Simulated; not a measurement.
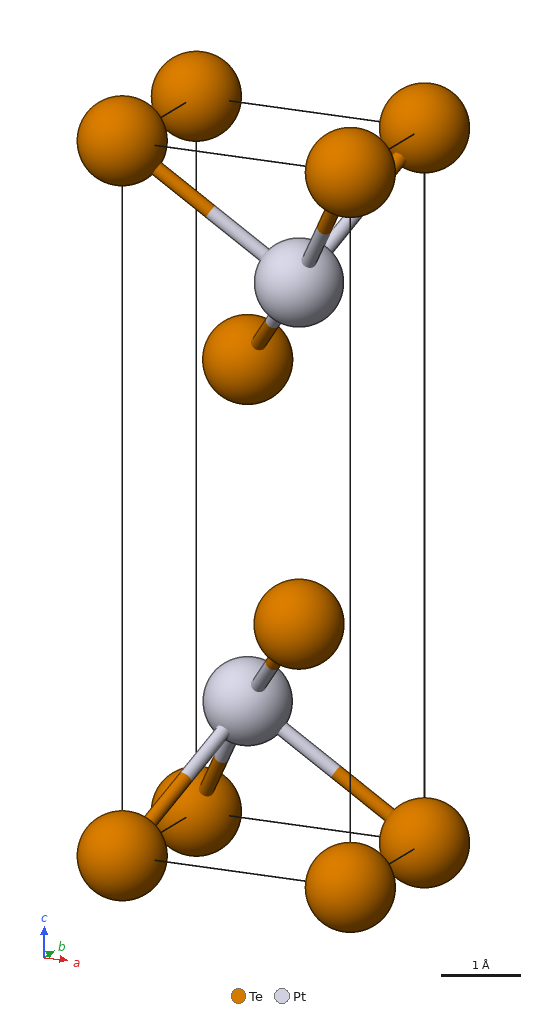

Shown here is a ball-and-stick view of the crystal, taken slightly off an axis. The wireframe shows the conventional unit cell.

The box has a = 3.997 Å, b = 3.997 Å, c = 9.167 Å, α = 90.00°, β = 90.00°, γ = 120.00°.

Counted as bonded: Pt–Te up to 3.35 Å (cut-off distances).

> What composition does the cell have?

Te3Pt2. The cell holds 3 Te, 2 Pt, counting shared atoms by their share.

> Give the space group.

P-3m1 (No. 164), with Te on 1a, Te on 2d and Pt on 2d.

> Is the bonded network molecular, chain-like, layered or three-dimensional?

The contacts within bonding distance build Te3Pt2 layers parallel to (001).

Its origin is a textbook structure type filled with these elements (whether it is the usual form wasn't checked). The final geometry of a relaxation with DFT PBE, scalar-relativistic, plane waves, PAW is shown.

The PBE cell relaxation behind this (5 atoms in its input) took 4 min on one thread (processor not recorded). The program was a development build.
